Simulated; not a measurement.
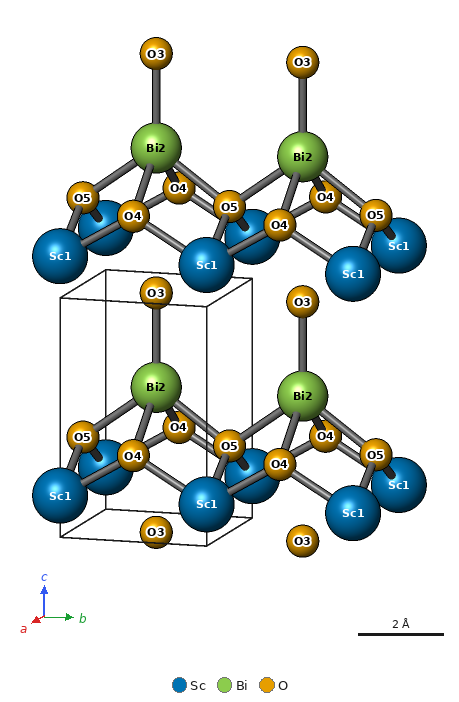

Fig. 1: The structure as given in the input (ball-and-stick view of the cell of the calculation, repeated 1 × 2 × 2, seen slightly off an axis; atoms are numbered from 1 in the order of the input). An atom can appear more than once, as a periodic image. Near neighbours in the periodic cell (some may lie outside the picture): Sc has 4 O at 2.10 Å; Bi has 5 O at 2.24 to 2.27 Å; O has 1 Bi at 2.27 Å; O has 2 Bi at 2.24 Å and 2 Sc at 2.10 Å.

## ScBiO3: geometry relaxation

The run: geometry relaxation of ScBiO3 (5 atoms in the cell). Method and program: DFT PBEsol, scalar-relativistic, plane waves, PAW, no spin polarisation.

The structure was built on a prototype by a generator; it need not be a known phase. It belongs to a series of runs on one base structure; here: tetragonal perovskite type (P4mm, No. 99). Figures and captions count atoms from 1; the log counts them from 0 in places.

## What the program printed
```
Engine: dft, aarch64-unknown-linux-gnu
Pseudopotentials: kind: paw
Pseudopotential: Sc, paw, valence charge 11, recommended cutoff 420 eV (normal), Sc.paw
Pseudopotential: Bi, paw, valence charge 15, recommended cutoff 420 eV (normal), Bi.paw
Pseudopotential: O, paw, valence charge 6, recommended cutoff 420 eV (normal), O.paw
Functional definition: PBEsol
  exchange = pbesol_x
  correlation = pbesol_c
Crystal: 5 atoms, lattice volume = 75.860 Å³
Basis set: ecut = 420 eV, 1483 PW (Γ), exchange–correlation on 50×50×80 points (8 copies of the dense FFT grid, shifted against one another)
Bands: 27, of which v1, the nominal top of the filled ones, is band 22 counted from 1 (21 counted from 0)
Symmetry: 8 space group operations
Space group: P4mm (ITA 99), of the structure as read, at distance tolerance 4.2e-5 Å
k-points: 30 of 144 (time reversal used)
Non-local potential: Sc, projectors of the file, l = 0: 3, l = 1: 2, l = 2: 3, l = 3: 1
Non-local potential: Bi, projectors of the file, l = 0: 2, l = 1: 2, l = 2: 2, l = 3: 2
Non-local potential: O, projectors of the file, l = 0: 2, l = 1: 2, l = 2: 1
PAW form: soft (Blöchl's): semilocal exchange-correlation on the pseudo side does not see the compensation charge
PAW frozen core: Sc, regenerated for the run's functional, and the local potential with it (the file was generated under x = pbe(κ = 0.804, μ = 0.2195149727645171), c = pbe(β = 0.06672455060314922))
PAW frozen core: Bi, regenerated for the run's functional, and the local potential with it (the file was generated under x = pbe(κ = 0.804, μ = 0.2195149727645171), c = pbe(β = 0.06672455060314922))
PAW frozen core: O, regenerated for the run's functional, and the local potential with it (the file was generated under x = pbe(κ = 0.804, μ = 0.2195149727645171), c = pbe(β = 0.06672455060314922))
PAW one-centre angular grid: Sc, 590 points (default); XC on 64 Gauss nodes
PAW one-centre angular grid: Bi, 590 points (default); XC on 64 Gauss nodes
PAW one-centre angular grid: O, 110 points (default); XC on 64 Gauss nodes
Initial density: superposition of atomic densities (neutral atoms: chi_scale 0, normalization atom), corrected by the library's trained network
Initial wavefunctions: pseudopotential atomic-orbital guess
Functional: x = pbesol(κ = 0.804, μ = 0.12345679012345678), c = pbesol(β = 0.046)
SCF iter   1: F=—  HF=-16037.542535 eV  |F-HF|=—  |Δ(HF+E_count)|=         —  Δρ=1.68e-2  dr2=1.64e-1  ethr=1.77e-3  ⟨swp⟩=5.4  Hψ=3513  notcnv=0
preconditioner: auto → Kerker (q_TF=auto, 2.492 Å⁻¹)  [metal: Δε(μ)=0.048 eV  Ē_g=14.280 eV  σ=0.100 eV  W_gap=0.26  n_scr=20 (ndim 8)  ℏωp=25.6 eV  f_vac=0.048  D(μ)=0.28/eV (n_scr^D=0)]
SCF iter   2: F=—  HF=-16037.510244 eV  |F-HF|=—  |Δ(HF+E_count)|=   3.23e-2  Δρ=5.31e-3  dr2=2.13e-2  ethr=3.73e-4  ⟨swp⟩=2.0  Hψ=1437  notcnv=0  defer=28
preconditioner: auto → Resta (q_TF=auto, 2.492 Å⁻¹)  ε∞=4.2  [insulator: Δε(μ)=0.168 eV  Ē_g=14.389 eV  σ=0.100 eV  W_gap=0.76  n_scr=20 (ndim 8)  ℏωp=25.6 eV  f_vac=0.050  D(μ)=0.12/eV (n_scr^D=0)  ε∞_Penn≈4.2]
SCF iter   3: F=—  HF=-16037.507786 eV  |F-HF|=—  |Δ(HF+E_count)|=   2.46e-3  Δρ=2.91e-3  dr2=6.18e-3  ethr=4.85e-5  ⟨swp⟩=2.1  Hψ=1079  notcnv=0  defer=28
SCF iter   4: F=—  HF=-16037.508281 eV  |F-HF|=—  |Δ(HF+E_count)|=   4.95e-4  Δρ=2.49e-3  dr2=5.75e-3  ethr=1.40e-5  ⟨swp⟩=2.0  Hψ=1112  notcnv=0  defer=28
SCF iter   5: F=—  HF=-16037.507769 eV  |F-HF|=—  |Δ(HF+E_count)|=   5.12e-4  Δρ=4.78e-4  dr2=2.90e-4  ethr=1.31e-5  ⟨swp⟩=2.0  Hψ=928  notcnv=0  defer=28
SCF iter   6: F=—  HF=-16037.507937 eV  |F-HF|=—  |Δ(HF+E_count)|=   1.68e-4  Δρ=1.25e-4  dr2=2.00e-5  ethr=6.59e-7  ⟨swp⟩=2.0  Hψ=1039  notcnv=0  defer=28
SCF iter   7: F=—  HF=-16037.507968 eV  |F-HF|=—  |Δ(HF+E_count)|=   3.12e-5  Δρ=3.83e-5  dr2=1.27e-6  ethr=4.53e-8  ⟨swp⟩=2.0  Hψ=1419  notcnv=0  defer=28
SCF iter   8: F=-16037.507969 eV  HF=-16037.507969 eV  |F-HF|=4.30e-8  |Δ(HF+E_count)|=   1.11e-6  Δρ=8.41e-6  dr2=6.06e-8  ethr=2.27e-10  ⟨swp⟩=7.6  Hψ=3828  notcnv=0
SCF 1 converged in 8 iterations: F = -16037.507969 eV  dr2 = 6.06e-8
  greatest PAW one-centre occupation: 0.998 electrons in one spin orbital (limit 2), on the Sc atom at site 0 (counted from 0), in its partial waves of l = 0
relax step   1: F+E_penalty+E_count = -16037.50796909 eV  Δ(F+E_penalty+E_count) = +0.000e0 eV  max|allowed force component| = 1.019e-2 eV/Å  Δτ_max = 0.0000 Å  P = +0.040 GPa  Ω = 75.860 Å³  (8 SCF iters, dr2 threshold 1.00e-7 eV, accepted)
Initial density: handed on by an earlier stage of this run
Initial wavefunctions: pseudopotential atomic-orbital guess (no wavefunctions were taken with the density)
iter 1 solved again at ethr=1.07e-8 eV; its pass at ethr=3.10e-3 eV (dr2=4.71e-6 eV) is discarded
SCF iter   1: F=—  HF=-16037.507950 eV  |F-HF|=—  |Δ(HF+E_count)|=         —  Δρ=8.55e-6  dr2=6.15e-8  ethr=1.07e-8  ⟨swp⟩=4.0  Hψ=6127  notcnv=0
preconditioner: auto → Kerker (q_TF=auto, 2.492 Å⁻¹)  [metal: Δε(μ)=0.093 eV  Ē_g=14.351 eV  σ=0.100 eV  W_gap=0.48  n_scr=20 (ndim 8)  ℏωp=25.6 eV  f_vac=0.058  D(μ)=0.21/eV (n_scr^D=0)]
SCF iter   2: F=—  HF=-16037.507969 eV  |F-HF|=—  |Δ(HF+E_count)|=   1.89e-5  Δρ=5.45e-6  dr2=2.85e-8  ethr=1.40e-10  ⟨swp⟩=2.0  Hψ=1441  notcnv=0
SCF iter   3: F=—  HF=-16037.507969 eV  |F-HF|=—  |Δ(HF+E_count)|=   3.03e-8  Δρ=3.51e-6  dr2=1.07e-8  ethr=6.48e-11  ⟨swp⟩=2.0  Hψ=1103  notcnv=0
SCF iter   4: F=-16037.507969 eV  HF=-16037.507969 eV  |F-HF|=2.22e-10  |Δ(HF+E_count)|=   6.29e-9  Δρ=1.78e-6  dr2=2.52e-9  ethr=7.27e-12  ⟨swp⟩=3.9  Hψ=3353  notcnv=0
SCF 2 converged in 4 iterations: F = -16037.507969 eV  dr2 = 2.52e-9
relax step   2: F+E_penalty+E_count = -16037.50796911 eV  Δ(F+E_penalty+E_count) = -1.600e-8 eV  max|allowed force component| = 1.020e-2 eV/Å  Δτ_max = 0.0000 Å  P = +0.040 GPa  Ω = 75.860 Å³  stress off target by 1.61e-1 GPa  SCF on the basis re-selected at this cell (its energy is not comparable with the rows above)  (4 SCF iters)
```

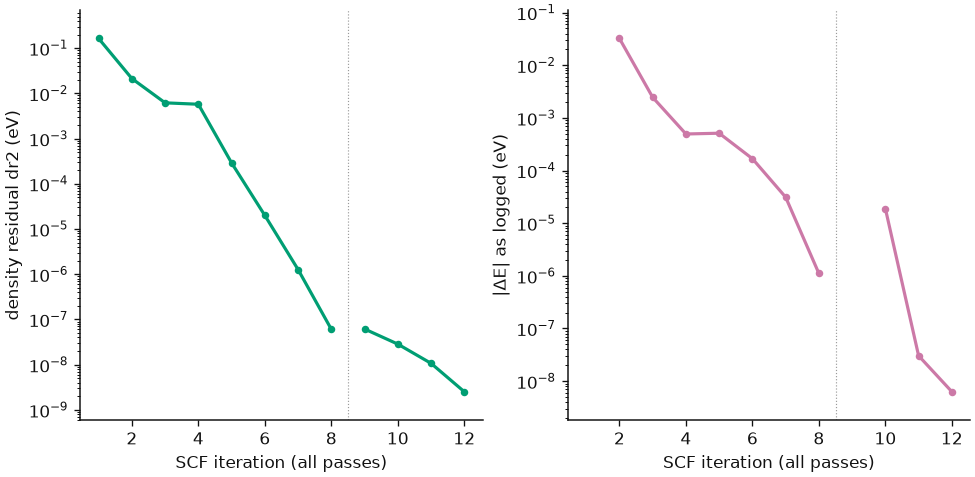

Fig. 2: Convergence of the self-consistent field: density residual dr2 and size of the energy change against the SCF iteration. The dotted lines part the SCF passes of the relaxation: geometry steps, rejected trials and re-solves on a re-selected basis. The passes take 8 and 4 iterations.

```
basis re-selected at this cell: Δ(F+E_penalty+E_count) = -1.600e-8 eV, ΔP = -0.000 GPa vs the last step (what re-selecting the basis moved, of the pressure what is left beyond the Pulay correction that the steps carried, after the strain that the cell walked since its last selection, with what the two solves' SCF thresholds leave and, on support functions, any second-order correction that the steps lacked; it is no measure of the basis error at this ecutwfc). This SCF's stress stands 1.61e-1 GPa from its target on what of the cell is left free (relax.cell.stress_tol is 4.00e-1 GPa) and its largest allowed force component is 1.02e-2 eV/Å (relax.f_tol is 4.00e-2 eV/Å): within both
SCF converged after 4 iterations
Free energy (F): -16037.507969 eV
Harris-Foulkes:  -16037.507969 eV  (|F-HF|=2.22e-10)
Internal energy: -16037.506906 eV  (E = F + TS)
E sigma→0 (E₀):  -16037.507438 eV
Entropy (-TS):   -0.001063 eV (-0.213 meV/atom)
Fermi energy:    9.864519 eV
--- Per-component energies (eV) ---
  E_band       = -263.933248
  E_kinetic    = 1087.085900
  E_local      = -3669.853016  (includes V_loc(G=0)·N_el)
  E_nonlocal   = 791.580532
  E_hartree    = 1295.479573
  E_xc         = -474.310414
  E_vxc        = -555.802758  (∫ρ·V_xc dr)
  E_paw        = -11896.648974  (= ΣΔE_a)
  E_vpaw       = -507.908430  (= ΣTr[D̂ρ^β])
  E_aug_tail   = 0.006816  (compensation charges beyond the density's cutoff)
  E_ewald      = -3171.171963
  E_core_change = 0.324641  (= ΣΔE_core)
  E_smearing   = -0.001063  (= −TS)
  E_closure    = 0.000000  (closes the sum)
  Σ components = -16037.507969   (vs F -16037.507969, Δ=0.00e0)
--- Forces (eV/Å), atoms counted from 1 ---
  atom   1  Sc    -0.00000000     0.00000000     0.00281679
  atom   2  Bi    -0.00000000     0.00000000    -0.01019223
  atom   3  O      0.00000000     0.00000000    -0.00030392
  atom   4  O      0.00000000     0.00000000     0.00385358
  atom   5  O      0.00000000     0.00000000     0.00385358
  max |Σ_I F_I| component: 2.78e-5 eV/Å
--- Stress (GPa, compression-positive) ---
       -0.020532       0.000000      -0.000000
        0.000000      -0.020532       0.000000
       -0.000000       0.000000       0.161158
  P = ⅓ Tr σ = 0.0400 GPa (0.400 kbar)
--- Band table (eV; the first three rows and the last of 30) ---
  k-point 0: bands = ["-39.9338", "-18.8142", "-18.5425", "-18.5425", "-13.6756", "-13.3702", "-13.2656", "-13.2648", "-13.2648", "-10.2227", "-7.7478", "-6.6293", "-0.8794", "3.7911", "3.7911", "5.6791", "6.1500", "6.9390", "6.9390", "7.5178", "8.2443", "8.2443", "11.0041", "12.3891", "13.3481", "13.3481", "13.3960"]
  k-point 1: bands = ["-39.9338", "-18.8146", "-18.5425", "-18.5425", "-13.6756", "-13.3702", "-13.2647", "-13.2647", "-13.2636", "-10.1981", "-7.7479", "-6.7203", "-0.6830", "3.7912", "3.7912", "5.3430", "5.6727", "7.0107", "7.0107", "8.1305", "8.1305", "8.5674", "11.1079", "12.3885", "12.9671", "13.4143", "13.4143"]
  k-point 2: bands = ["-39.9338", "-18.8150", "-18.5426", "-18.5426", "-13.6755", "-13.3702", "-13.2647", "-13.2647", "-13.2618", "-10.1727", "-7.7481", "-6.8094", "-0.4763", "3.7916", "3.7916", "4.8260", "5.6667", "7.0980", "7.0980", "8.0018", "8.0018", "9.4751", "11.1926", "12.3720", "12.3878", "13.4803", "13.4803"]
  k-point 29: bands = ["-39.9191", "-18.7408", "-18.7087", "-18.7087", "-13.4477", "-13.4477", "-13.4419", "-13.3406", "-13.1946", "-8.3696", "-8.3696", "-6.5646", "-1.8103", "3.8611", "4.4421", "4.4421", "5.3209", "7.0034", "7.2958", "7.2958", "7.9938", "8.0379", "11.6246", "11.6246", "11.9405", "12.9400", "12.9400"]
--- Relaxed structure (1 steps of the walk, 1 accepted, 1 SCFs on fresh bases) ---
  F+E_penalty+E_count = -16037.50796911 eV   max|allowed force component| = 1.020e-2 eV/Å   (the final SCF, on the basis selected at the relaxed cell)
  cell:  # Å, volume = 75.8604 Å³
    - [3.6273111012, 0.0, 0.0]
    - [0.0, 3.6273111012, 0.0]
    - [0.0, 0.0, 5.7656149249]
  atoms:
    - { symbol: Sc, position: [0.0, 0.0, 0.17438053150000002] }
    - { symbol: Bi, position: [0.5, 0.5, 0.5861918109] }
    - { symbol: O, position: [0.5, 0.5, 0.9803234506] }
    - { symbol: O, position: [0.0, 0.5, 0.3595521035] }
    - { symbol: O, position: [0.5, 0.0, 0.3595521035] }
```

## Trajectory as extended XYZ (Å, eV, eV/Å), 2 frames, from step=1 to step=2
```
5
Lattice="3.6273 0.0000 0.0000 0.0000 3.6273 0.0000 0.0000 0.0000 5.7656" Properties=species:S:1:pos:R:3:forces:R:3 step=1 energy=-16037.50797 pressure_GPa=0.04
Sc    0.0000    0.0000    1.0054    0.0000   0.0000   0.0029
Bi    1.8137    1.8137    3.3798    0.0000   0.0000  -0.0102
O     1.8137    1.8137    5.6522    0.0000   0.0000  -0.0003
O     0.0000    1.8137    2.0730    0.0000   0.0000   0.0038
O     1.8137    0.0000    2.0730    0.0000   0.0000   0.0038
5
Lattice="3.6273 0.0000 0.0000 0.0000 3.6273 0.0000 0.0000 0.0000 5.7656" Properties=species:S:1:pos:R:3:forces:R:3 step=2 energy=-16037.50797 pressure_GPa=0.04
Sc    0.0000    0.0000    1.0054    0.0000   0.0000   0.0028
Bi    1.8137    1.8137    3.3798    0.0000   0.0000  -0.0102
O     1.8137    1.8137    5.6522    0.0000   0.0000  -0.0003
O     0.0000    1.8137    2.0730    0.0000   0.0000   0.0039
O     1.8137    0.0000    2.0730    0.0000   0.0000   0.0039
```

This output came from the following input.

## The input
```yaml
crystal:
  lattice:
    - [3.6273111012, 0.0, 0.0]
    - [0.0, 3.6273111012, 0.0]
    - [0.0, 0.0, 5.7656149249]
  atoms:
    - { symbol: Sc, position: [0.0, 0.0, 0.1743805315] }
    - { symbol: Bi, position: [0.5, 0.5, 0.5861918109] }
    - { symbol: O, position: [0.5, 0.5, 0.9803234506] }
    - { symbol: O, position: [0.0, 0.5, 0.3595521035] }
    - { symbol: O, position: [0.5, 0.0, 0.3595521035] }
basis:
  ecutwfc: 420
kpoints:
  mp_grid: { grid: [6, 6, 4] }
hamiltonian:
  xc: pbesol
scf:
  occupations: { method: gaussian, width: 0.1 }
  lower_state_search: "off"
output:
  forces: true
  stress: true
  eigenvalues: true
relax:
  adjacent_minimum: "off"
  f_tol: 0.04
  max_steps: 70
  cell: { stress_tol: 0.4 }
```

Run as:
```bash
dft run input.yaml --threads 1 --pin off --max-ram 2560MiB --backend cpu --events-out ev --progress --plain --runs-dir out
```

## Summary

| quantity | value |
| --- | --- |
| outcome | converged |
| space group (tolerance 0.01 Å) | P4mm (99) |
| electrons treated | 44 |
| free energy | −16037.5080 eV |
| Fermi energy | 9.865 eV |
| gap on the k-point mesh | 0.09 eV |
| pressure | 0.04 GPa |
| final volume | 75.86 Å³ |
| largest force (length of the vector) at the end | 0.010 eV/Å |
| final cell | a = 3.627 Å, b = 3.627 Å, c = 5.766 Å, α = 90.00°, β = 90.00°, γ = 90.00° |
| hardware | 1 thread of Arm Neoverse V1, 24 GiB of memory available, shared host |
| wall time | 16 s |
| peak memory | 0.34 GiB |

## Remarks

Spin–orbit coupling is left out, which matters for Bi.
